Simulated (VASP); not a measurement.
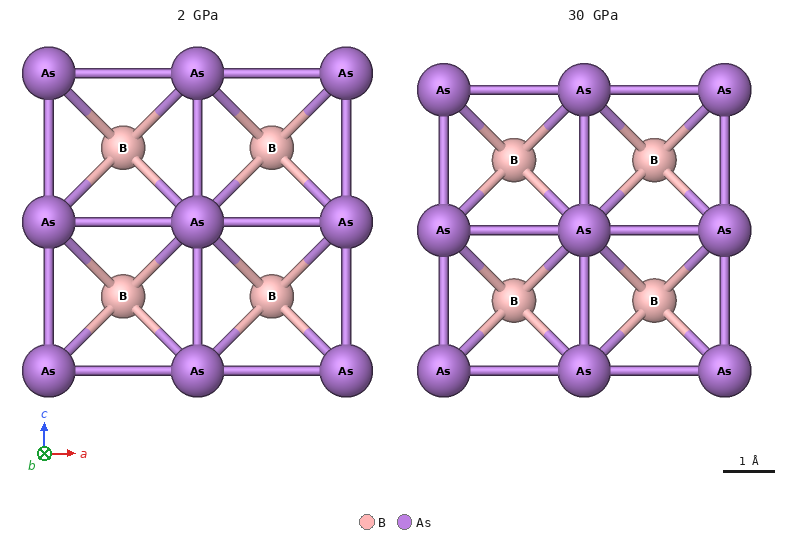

Solid BAs (a generated structure, set up in Pm-3m), relaxed (cell and atoms) at several target pressures. The picture shows the first and the last member. The picture is a ball-and-stick view of the cell of the calculation, repeated 2 × 1 × 2 with one cell outlined, seen along the b axis.

Computed with VASP 6.6.1: PBE, VASP PAW PBE potentials, recommended. Set-up: plane-wave cutoff 600 eV; k-point mesh 9 × 9 × 9; occupations fermi-dirac; smearing width 0.05 eV; no spin polarisation.

```csv
pressure (GPa),volume (Å³/atom),a (Å)
2,12.452,2.920
5,12.135,2.895
10,?,?
20,11.008,2.803
30,10.490,2.758
```

> Fill in the missing row.

A parabola through three neighbouring rows (2, 5, 20) gives, with Lagrange weights, (−0.9259)(12.452) + (1.7778)(12.135) + (0.1481)(11.008) = 11.675 Å³/atom. The calculation gives 11.696 Å³/atom (a = 2.860 Å). The estimate is 0.021 Å³/atom too low. From the first member to the last: As–As 2.920 → 2.758 Å, As–B 2.529 → 2.389 Å.

The whole series:

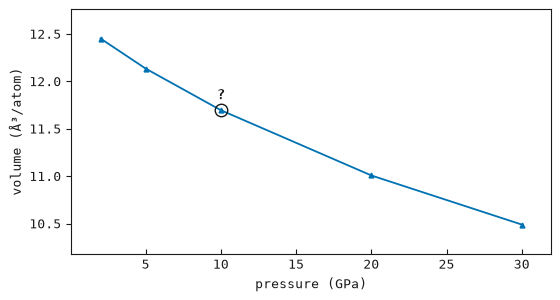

Run times: 5 timed runs behind this (PBE cell relaxation; inputs of 2 atoms) took 5.7 to 12 s of wall time each (median 6.3 s), on one MPI rank of Intel Xeon 6975P-C (Granite Rapids). Launch command: `mpirun -np 1 vasp_std > vasp.out`. The hosts were shared with other jobs.
